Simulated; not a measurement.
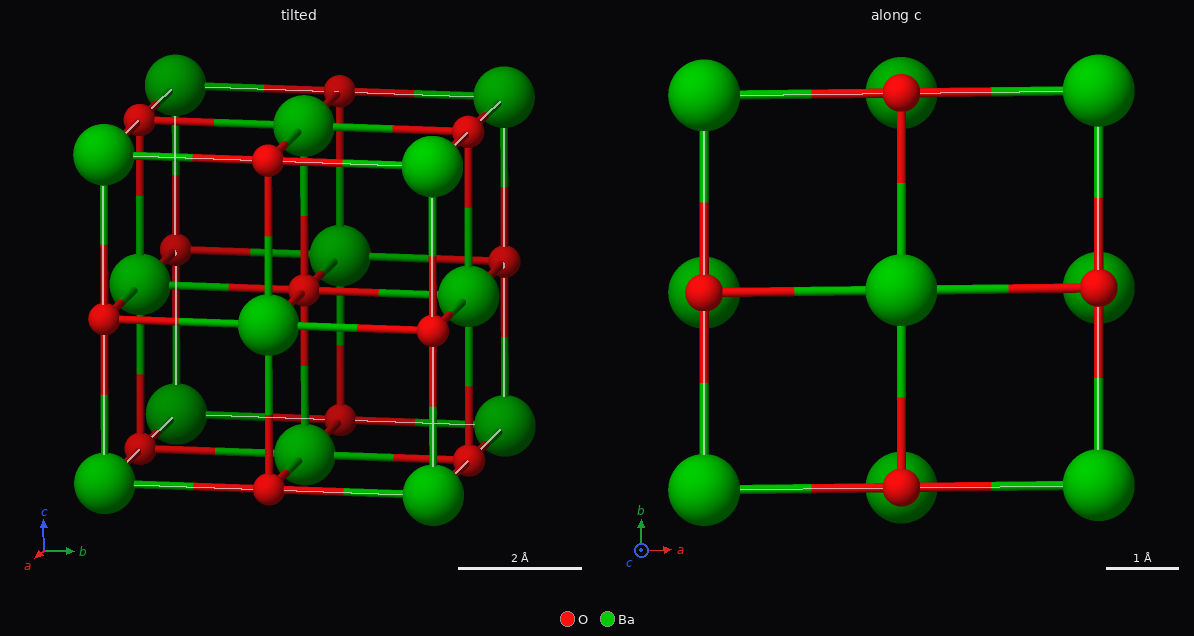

Shown here is a ball-and-stick view of the crystal, taken slightly off an axis and along the c axis. Thin lines show the drawn cell (a repeat of the simulation cell), with boundary atoms drawn in all their periodic places.

BaO, a = 5.523 Å, b = 5.523 Å, c = 5.523 Å, α = 89.28°, β = 89.28°, γ = 89.28°. Strictly the space group is R-3m (No. 166, within 0.01 Å). It is a distorted form of a face-centred cubic structure, space group Fm-3m (No. 225) within 0.25 Å: rock salt (NaCl type). The model was built from a structure type filled with these elements by a generator (whether the compound takes this form wasn't checked). The cell was then strained or its atoms displaced on purpose. It went into a calculation with the program.

This one geometry was computed with an electronic-structure code (DFT, plane waves, PAW) at four levels of theory: r2SCAN with spin-orbit coupling, r2SCAN, PBE and HSE06. It was relaxed with r2SCAN and then strained.

> Which level gives the highest pressure at this volume, and what does that say about its equilibrium volume?

Highest: PBE (2.0 GPa), which points to the largest equilibrium volume. Lowest, with the smallest volume: HSE06 (0.3 GPa). Levels within 0.5 GPa of each other can't be told apart.

> How does the band gap change with the level of theory?

PBE: a gap of 2.01 eV, direct; r2SCAN with spin-orbit coupling: a gap of 2.30 eV, direct; r2SCAN: a gap of 2.34 eV, direct; HSE06: a gap of 3.28 eV, direct.

> Collect the results in a table.

| level | cutoff (eV) | k-mesh of the run's cell | gap (eV) | pressure (GPa) |
| --- | --- | --- | --- | --- |
| r2SCAN with spin-orbit coupling | 500 | 8×8×8 | 2.30 | 0.9 |
| r2SCAN | 500 | 8×8×8 | 2.34 | 0.9 |
| PBE | 420 | 8×8×8 | 2.01 | 2.0 |
| HSE06 | 420 | 6×6×6 | 3.28 | 0.3 |

Gaps are taken on the k-mesh, the band path or extra points of each run.

Timing: 4 timed runs behind this (inputs of 2 atoms) needed 1.3 to 33 s of wall time each, on 2 threads of AMD EPYC 7R13 (Zen 3), plus one NVIDIA H100 GPU for 2 of the runs. Of these: PBE single point, 1.3 s on 2 threads; r2SCAN single point, 2.5 s on 2 threads; HSE06 single point, 33 s on one NVIDIA H100 GPU, with 2 threads. The times give a sense of scale, and aren't a controlled comparison. The hosts were shared, and the program was a development build.
